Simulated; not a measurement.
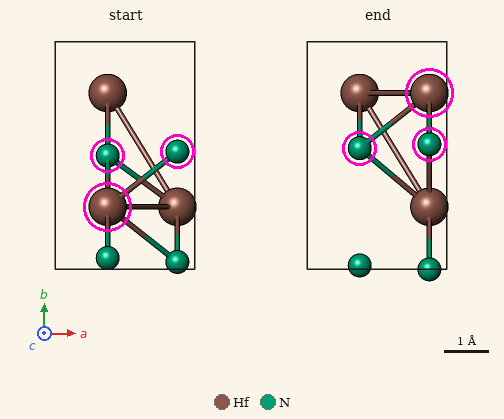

The two relaxed end points of a path for a defect cell of composition Hf₃N₄ (7 atoms in the cell). A ball-and-stick model of the reduced simulation cell (origin moved), seen along the c axis. The atoms that move most are ringed. Lengths and directions refer to the drawn axes. Bonds to atoms that aren't drawn are left out.

Computed with an electronic-structure code, DFT PBEsol, scalar-relativistic, plane waves, PAW.

Input
```yaml
crystal:
  lattice:
    - [0.0, 4.5028967988, 4.5028967988]
    - [4.5028967988, 0.0, 4.5028967988]
    - [2.2514483994, 2.2514483994, 0.0]
  atoms:
    - { symbol: Hf, position: [0.25, 0.25, 0.5] }
    - { symbol: "N", position: [-0.0249533063, 0.0249533063, 0.0] }
    - { symbol: "N", position: [-0.0076205099, 0.4923794901, 0.0152410199] }
    - { symbol: Hf, position: [0.75, 0.25, 0.5] }
    - { symbol: "N", position: [0.5076205099, 0.0076205099, -0.0152410199] }
    - { symbol: Hf, position: [0.75, 0.75, 0.5] }
    - { symbol: "N", position: [0.5249533063, 0.4750466937, 0.0] }
basis:
  ecutwfc: 420
  ecutrho_ratio: 4
kpoints:
  mp_grid: { grid: [5, 5, 5] }
hamiltonian:
  xc: pbesol
scf:
  occupations: { method: gaussian, width: 0.05 }
output:
  forces: true
  stress: false
  eigenvalues: true
neb:
  images: 3
  climbing: immediate
  f_tol: 0.08
  max_iterations: 30
  order_check: false
  final_atoms:
    - { symbol: Hf, position: [0.25, 0.75, 0.5] }
    - { symbol: "N", position: [-0.00762038, -0.00762038, 0.01524075] }
    - { symbol: "N", position: [-0.02495338, 0.52495338, 0.0] }
    - { symbol: Hf, position: [0.75, 0.25, 0.5] }
    - { symbol: "N", position: [0.52495338, -0.02495338, 0.0] }
    - { symbol: Hf, position: [0.75, 0.75, 0.5] }
    - { symbol: "N", position: [0.50762038, 0.50762038, -0.01524075] }
```

Command:
```bash
dft run input.yaml --threads 8 --pin off --max-ram 12288MiB --backend cpu --events-out ev --progress --plain --runs-dir out
```

What barrier does the band find between them, and by what path?

Answer. The two ends have the same energy, and the highest point, image 2, lies 1.02 eV above the start. A Hf atom travels furthest, 3.18 Å from end to end, along [1 1 0], on a path that bends up to 0.09 Å away from the straight line. At the highest image its nearest neighbour (N) is 2.11 Å away, against 2.25 Å at the start, and the surrounding atoms stand up to 0.79 Å off the mean of their end positions. The band converged in 20 iterations. The largest component of the band force went from 11 to 0.06 eV/Å. The climbing image converged on the top of the path. Its curvatures weren't checked.

Energies of the converged images:

```csv
image,path (Å),E (eV)
0,0.00,0.000
1,1.10,0.779
2,2.19,1.020
3,3.27,0.761
4,4.35,0.000
```

The geometry at the top of the path:

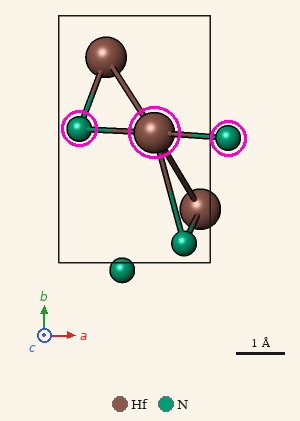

Limits of the set-up: the periodic images lie only 3.2 Å apart, so the values are limited by the cell's size.

The run took about 70 core-minutes on a shared host.
